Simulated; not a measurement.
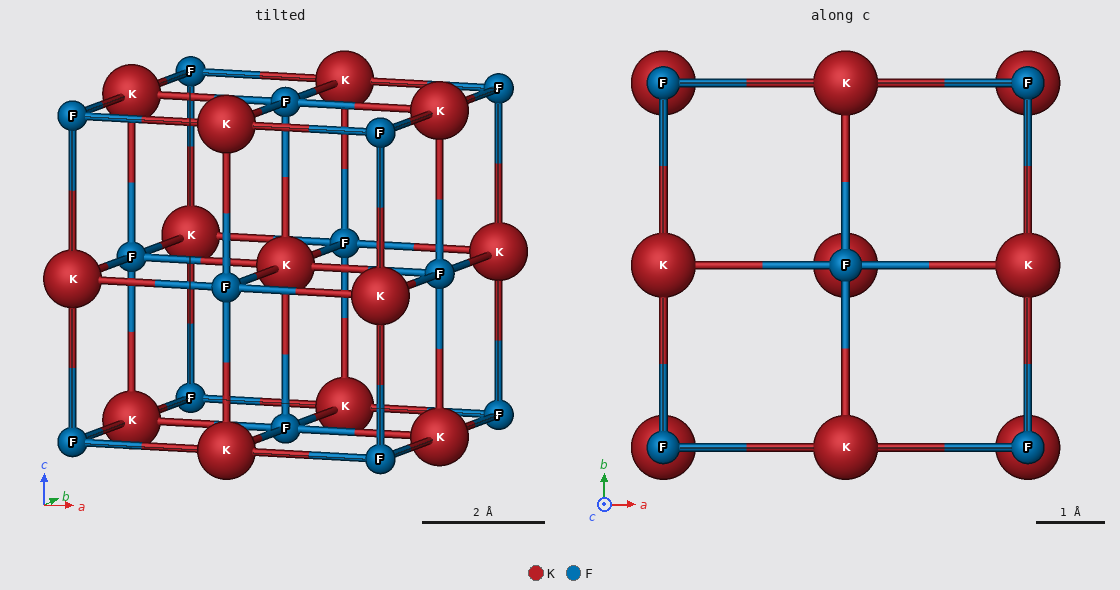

A ball-and-stick rendering, viewed slightly off an axis and along the c axis. Lines trace the edges of the conventional unit cell.

KF, rock salt (NaCl type), space group Fm-3m (No. 225), a = 5.421 Å, b = 5.421 Å, c = 5.421 Å, α = 90.00°, β = 90.00°, γ = 90.00°. It goes back to a random cell made by a generator, so it need not be a real form of the compound. Earlier steps of the study, as a rule a relaxation of our own, may have changed the cell and positions, so they can lie some per cent off the listed ones. It was the input of a calculation with the program.

This one geometry was computed with an electronic-structure code (DFT, plane waves, PAW) at three levels of theory: r2SCAN, PBE and LDA.

Q: Which level gives the highest pressure at this volume, and what does that say about its equilibrium volume?

A: Highest: PBE (0.0 GPa), which points to the largest equilibrium volume. Lowest, with the smallest volume: LDA (-4.4 GPa). Levels within 0.5 GPa of each other can't be told apart.

Q: How does the band gap change with the level of theory?

A: LDA: a gap of 5.60 eV, direct; PBE: a gap of 5.96 eV, direct; r2SCAN: a gap of 6.61 eV, direct.

Q: Collect the results in a table.

A:
| level | cutoff (eV) | k-mesh of the run's cell | gap (eV) | pressure (GPa) |
| --- | --- | --- | --- | --- |
| r2SCAN | 500 | 8×8×8 | 6.61 | -1.8 |
| PBE | 420 | 8×8×8 | 5.96 | 0.0 |
| LDA | 420 | 8×8×8 | 5.60 | -4.4 |

Gaps are taken on the k-mesh, the band path or extra points of each run.

Wall time of the runs with 2 atoms in the input: LDA single point, 8.5 s; PBE single point, 8.6 s; r2SCAN single point, 12 s. They ran on one thread of AMD EPYC 7B13 (Zen 3). Launch command: `dft run input.yaml --threads 1 --pin off --max-ram 2560MiB --backend cpu --events-out ev --progress --plain --runs-dir out`. The times give a sense of scale, and aren't a controlled comparison. The hosts were shared with other jobs. The program was a development build.
